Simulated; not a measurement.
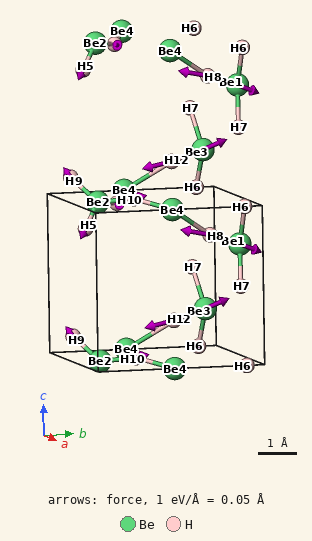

Starting geometry of crystalline BeH$_{2}$ (a generated structure, set up in P2) (coarse preliminary run) with the computed forces as purple arrows. Style: ball-and-stick. Shown: the cell of the calculation, repeated 1 × 1 × 2 with one cell outlined, slightly off an axis.

Method: DFT PBE, scalar-relativistic, plane waves, PAW. (plane-wave cutoff 420 eV; k-point mesh 4 × 4 × 4; occupations gaussian; smearing width 0.1 eV; no spin polarisation; cell and atoms relaxed; force threshold 0.04 eV/Å; at most 70 steps)

Q: Is this structure relaxed? If not, where do the atoms go?

A: It isn't relaxed: the largest force vector, on H atoms, is 17.23 eV/Å. The final displacements follow the starting forces only in part (cosine between the two patterns 0.45). The largest moves relative to the cell, 0.65 Å, are those of H atoms. Largest moves by element: H 0.65 Å, Be 0.14 Å. The volume changes by +23.6 %, with a 4.131 → 4.229 Å (+2.4 %), b 4.703 → 5.284 Å (+12.3 %), c 4.280 → 4.596 Å (+7.4 %), β 92.7° → 89.9°. Among the contacts that change: Be–H 0.915 → 1.423 Å, Be–H 1.045 → 1.456 Å, Be–H 1.079 → 1.472 Å, Be–H 1.185 → 1.397 Å. Among the angles between lasting bonds that change: H–Be–H 73.1° → 126.9°, Be–H–Be 164.6° → 116.0°, Be–H–Be 161.4° → 115.1°. The space group stays P2 (No. 3). The energy falls by 1302 meV per atom in 7 accepted moves (9 points after the start). Largest force component: 17 eV/Å at the start, 0.021 eV/Å at the end. Pressure: 54.00 GPa at the start and 0.04 GPa at the end. The SCF was repeated twice at an unchanged geometry on a basis and grid sized afresh for the cell, which shifted the energy by 3.5 meV per atom at most. The run took 45 s on 1 thread of Arm Neoverse V2, on a shared host, peak memory 0.33 GiB.
